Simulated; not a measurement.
Ti: geometry relaxation (part 2 of 2)

Ti (R-3m, 3 atoms in the cell); DFT PBE, scalar-relativistic, plane waves, PAW, no spin polarisation; cutoff 420 eV, 18×18×7 k-mesh, Gaussian smearing of 0.1 eV. The structure was built on a prototype by a generator; it need not be a known phase. It belongs to a series of runs on one base structure; here: stacking ABC.

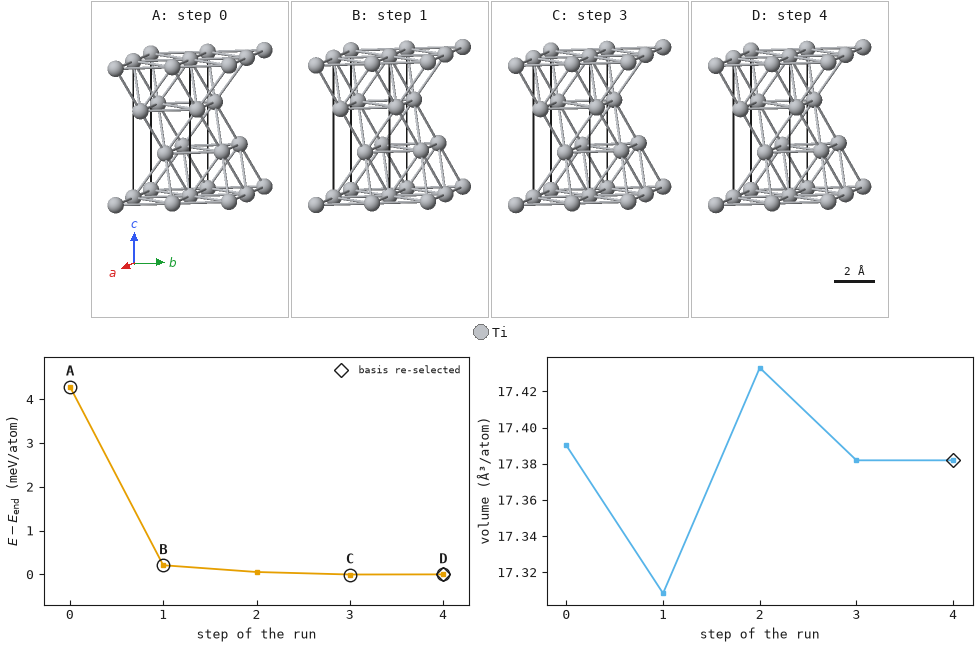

**Figure 1.** Frames of the relaxation (ball-and-stick view of the cell of the calculation, repeated 2 × 2 × 1, seen slightly off an axis) above the curves, on which the letters mark them (the first geometry is step 0 here and step 1 in the log).

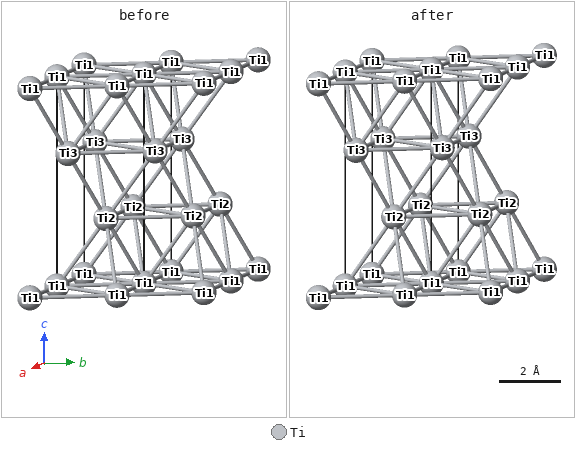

**Figure 2.** Before (left) and after (right) the relaxation, at one scale (ball-and-stick view of the cell of the calculation, repeated 2 × 2 × 1, seen slightly off an axis). The atoms keep their places relative to the cell (all moves are under 0.005 Å). The drawn cell changes at constant volume: a = b 2.939 → 2.907 Å (−1.1 %), c 6.974 → 7.124 Å (+2.2 %). Among the contacts that change: Ti1–Ti1 2.939 → 2.907 Å, Ti1–Ti2 2.878 → 2.908 Å. The space group (tolerance 0.01 Å) goes from R-3m (No. 166) to Fm-3m (No. 225). The energy falls by 4.3 meV per atom in 3 geometry steps. All forces vanish by symmetry, so only the cell relaxes. Pressure: −0.03 GPa at the start and 0.00 GPa at the end. A last SCF at the same geometry on a re-selected plane-wave basis shifts the energy by +0.0 meV per atom. (Atoms are counted from 1 in the order of the input.)

```
basis re-selected at this cell: Δ(F+E_penalty+E_count) = +9.205e-6 eV, ΔP = +0.002 GPa vs the last step (what re-selecting the basis moved, of the pressure what is left beyond the Pulay correction that the steps carried, after the strain that the cell walked since its last selection, with what the two solves' SCF thresholds leave and, on support functions, any second-order correction that the steps lacked; it is no measure of the basis error at this ecutwfc). This SCF's stress stands 6.89e-3 GPa from its target on what of the cell is left free (relax.cell.stress_tol is 5.00e-2 GPa) and its largest allowed force component is 4.34e-29 eV/Å (relax.f_tol is 1.00e-2 eV/Å): within both
SCF converged after 8 iterations
Free energy (F): -7498.839075 eV
Harris-Foulkes:  -7498.839075 eV  (|F-HF|=9.09e-13)
Internal energy: -7498.812834 eV  (E = F + TS)
E sigma→0 (E₀):  -7498.825954 eV
Entropy (-TS):   -0.026240 eV (-8.747 meV/atom)
Fermi energy:    13.250113 eV
--- Per-component energies (eV) ---
  E_band       = -471.920072
  E_kinetic    = 817.438723
  E_local      = -2439.716568  (includes V_loc(G=0)·N_el)
  E_nonlocal   = 24.408023
  E_hartree    = 1002.229719
  E_xc         = -292.318081
  E_vxc        = -365.702939  (∫ρ·V_xc dr)
  E_paw        = -3142.851109  (= ΣΔE_a)
  E_vpaw       = -512.807061  (= ΣTr[D̂ρ^β])
  E_aug_tail   = 0.000312  (compensation charges beyond the density's cutoff)
  E_ewald      = -3468.003853
  E_smearing   = -0.026240  (= −TS)
  E_closure    = 0.000000  (closes the sum)
  Σ components = -7498.839075   (vs F -7498.839075, Δ=0.00e0)
--- Forces (eV/Å), atoms counted from 1 ---
  atom   1  Ti    -0.00000000    -0.00000000     0.00000000
  atom   2  Ti    -0.00000000     0.00000000     0.00000000
  atom   3  Ti     0.00000000    -0.00000000     0.00000000
  max |Σ_I F_I| component: 4.91e-29 eV/Å
--- Stress (GPa, compression-positive) ---
       -0.001500       0.000000       0.000000
        0.000000      -0.001500       0.000000
        0.000000       0.000000      -0.006886
  P = ⅓ Tr σ = -0.0033 GPa (-0.033 kbar)
--- Band table (eV; the first three rows and the last of 229) ---
  k-point 0: bands = ["-43.4157", "-43.3240", "-43.3240", "-19.7975", "-19.7975", "-19.3553", "-19.3553", "-19.3553", "-19.3553", "-19.2915", "-19.2907", "-19.2907", "7.1817", "9.9152", "9.9152", "13.2430", "13.2430", "14.1257", "14.1306", "14.1306", "14.2347", "14.2347"]
  k-point 1: bands = ["-43.4131", "-43.3411", "-43.3097", "-19.8736", "-19.7060", "-19.3652", "-19.3652", "-19.3434", "-19.3434", "-19.3069", "-19.2926", "-19.2926", "7.2552", "9.3897", "10.3176", "13.2455", "13.3910", "14.0797", "14.1375", "14.1375", "14.1576", "14.1576"]
  k-point 2: bands = ["-43.4052", "-43.3594", "-43.2993", "-19.9281", "-19.6070", "-19.3723", "-19.3723", "-19.3516", "-19.3307", "-19.3307", "-19.2982", "-19.2982", "7.4719", "8.8209", "10.5582", "13.3669", "13.6406", "13.9510", "14.0626", "14.0626", "14.2308", "14.2308"]
  k-point 228: bands = ["-43.2628", "-43.2628", "-43.2628", "-19.8048", "-19.8048", "-19.8048", "-19.6414", "-19.6414", "-19.6414", "-19.4705", "-19.4705", "-19.4705", "12.0789", "12.0789", "12.0789", "12.2294", "12.2294", "12.2294", "13.1931", "13.1931", "13.1931", "15.2533"]
--- Relaxed structure (4 steps of the walk, 4 accepted, 1 SCFs on fresh bases) ---
  F+E_penalty+E_count = -7498.83907472 eV   max|allowed force component| = 4.345e-29 eV/Å   (the final SCF, on the basis selected at the relaxed cell)
  cell:  # Å, volume = 52.1456 Å³
    - [2.9071579060836785, -2.8555082730661648e-11, -5.116720289763916e-33]
    - [-1.4535789530171097, 2.5176725994955187, 1.072111495652331e-32]
    - [-1.2142292616547454e-32, 2.2367381135745312e-32, 7.124429827780747]
  atoms:
    - { symbol: Ti, position: [-2.0951646713874425e-37, 1.4012693576026326e-36, 0.0] }
    - { symbol: Ti, position: [0.3333333333333332, 0.6666666666666665, 0.33333333333333326] }
    - { symbol: Ti, position: [0.6666666666666666, 0.3333333333333332, 0.6666666666666665] }
--- Löwdin populations: 3 sites ---
  site symbol       q [e]
     0     Ti     11.8606
     1     Ti     11.8606
     2     Ti     11.8606
  spilling = 0.011613 (of n_electrons = 36.000000)
```

**File populations.tsv**
```
# site	symbol	l	j	q
# orbitals = lowdin
# n_electrons = 36.000000
# spilling = 0.011613
0	Ti	0_3S	-	1.926156
0	Ti	0_4S	-	0.921715
0	Ti	1_3P	-	5.988412
0	Ti	2_3D	-	3.024365
1	Ti	0_3S	-	1.926156
1	Ti	0_4S	-	0.921715
1	Ti	1_3P	-	5.988412
1	Ti	2_3D	-	3.024365
2	Ti	0_3S	-	1.926156
2	Ti	0_4S	-	0.921715
2	Ti	1_3P	-	5.988412
2	Ti	2_3D	-	3.024365
```

**Trajectory as extended XYZ (Å, eV, eV/Å), 5 frames, from step=1 to step=5**
```
3
Lattice="2.9390 0.0000 0.0000 -1.4695 2.5452 0.0000 0.0000 0.0000 6.9743" Properties=species:S:1:pos:R:3:forces:R:3 step=1 energy=-7498.82621 pressure_GPa=-0.03
Ti    0.0000    0.0000    0.0000    0.0000   0.0000   0.0000
Ti    0.0000    1.6968    2.3248    0.0000   0.0000   0.0000
Ti    1.4695    0.8484    4.6496    0.0000   0.0000   0.0000
3
Lattice="2.8980 0.0000 0.0000 -1.4490 2.5097 0.0000 0.0000 0.0000 7.1394" Properties=species:S:1:pos:R:3:forces:R:3 step=2 energy=-7498.83845 pressure_GPa=0.46
Ti    0.0000    0.0000    0.0000    0.0000   0.0000   0.0000
Ti    0.0000    1.6731    2.3798    0.0000   0.0000   0.0000
Ti    1.4490    0.8366    4.7596    0.0000   0.0000   0.0000
3
Lattice="2.9096 0.0000 0.0000 -1.4548 2.5198 0.0000 0.0000 0.0000 7.1335" Properties=species:S:1:pos:R:3:forces:R:3 step=3 energy=-7498.83891 pressure_GPa=-0.32
Ti    0.0000    0.0000    0.0000    0.0000   0.0000   0.0000
Ti    0.0000    1.6798    2.3778    0.0000   0.0000   0.0000
Ti    1.4548    0.8399    4.7557    0.0000   0.0000   0.0000
3
Lattice="2.9072 0.0000 0.0000 -1.4536 2.5177 0.0000 0.0000 0.0000 7.1244" Properties=species:S:1:pos:R:3:forces:R:3 step=4 energy=-7498.83908 pressure_GPa=-0.01
Ti    0.0000    0.0000    0.0000    0.0000   0.0000   0.0000
Ti    0.0000    1.6784    2.3748    0.0000   0.0000   0.0000
Ti    1.4536    0.8392    4.7496    0.0000   0.0000   0.0000
3
Lattice="2.9072 0.0000 0.0000 -1.4536 2.5177 0.0000 0.0000 0.0000 7.1244" Properties=species:S:1:pos:R:3:forces:R:3 step=5 energy=-7498.83907 pressure_GPa=-0.00
Ti    0.0000    0.0000    0.0000    0.0000   0.0000   0.0000
Ti    0.0000    1.6784    2.3748    0.0000   0.0000   0.0000
Ti    1.4536    0.8392    4.7496    0.0000   0.0000   0.0000
```

This output came from the following input.

**Input**
```yaml
crystal:
  lattice:
    - [2.9389653713, 0.0, 0.0]
    - [-1.4694826856, 2.5452186724, 0.0]
    - [0.0, 0.0, 6.9743459693]
  atoms:
    - { symbol: Ti, position: [0.0, 0.0, 0.0] }
    - { symbol: Ti, position: [0.3333333333, 0.6666666667, 0.3333333333] }
    - { symbol: Ti, position: [0.6666666667, 0.3333333333, 0.6666666667] }
basis:
  ecutwfc: 420
kpoints:
  mp_grid: { grid: [18, 18, 7] }
hamiltonian:
  xc: pbe
scf:
  occupations: { method: gaussian, width: 0.1 }
output:
  forces: true
  stress: true
  eigenvalues: true
  populations: true
relax:
  adjacent_minimum: "off"
  f_tol: 0.01
  max_steps: 45
  cell: { stress_tol: 0.05 }
```

Launch command:
```bash
dft run input.yaml --threads 1 --pin off --max-ram 2560MiB --backend cpu --events-out ev --progress --plain --runs-dir out
```

**Results in brief**

| quantity | value |
| --- | --- |
| outcome | converged |
| space group (tolerance 0.01 Å) | R-3m (166) → Fm-3m (225) |
| electrons treated | 36 |
| free energy | −7498.8391 eV |
| Fermi energy | 13.250 eV |
| gap on the k-point mesh | none (metallic) |
| pressure | 0.00 GPa |
| final volume | 52.15 Å³ |
| largest force (length of the vector) at the end | under 0.001 eV/Å |
| final cell | a = 2.907 Å, b = 2.907 Å, c = 7.124 Å, α = 90.00°, β = 90.00°, γ = 120.00° |
| hardware | 1 thread of Intel Xeon @ 2.50GHz (Skylake/Cascade Lake), 189 GiB of memory available, shared host |
| wall time | 3.4 min |
| peak memory | 0.52 GiB |
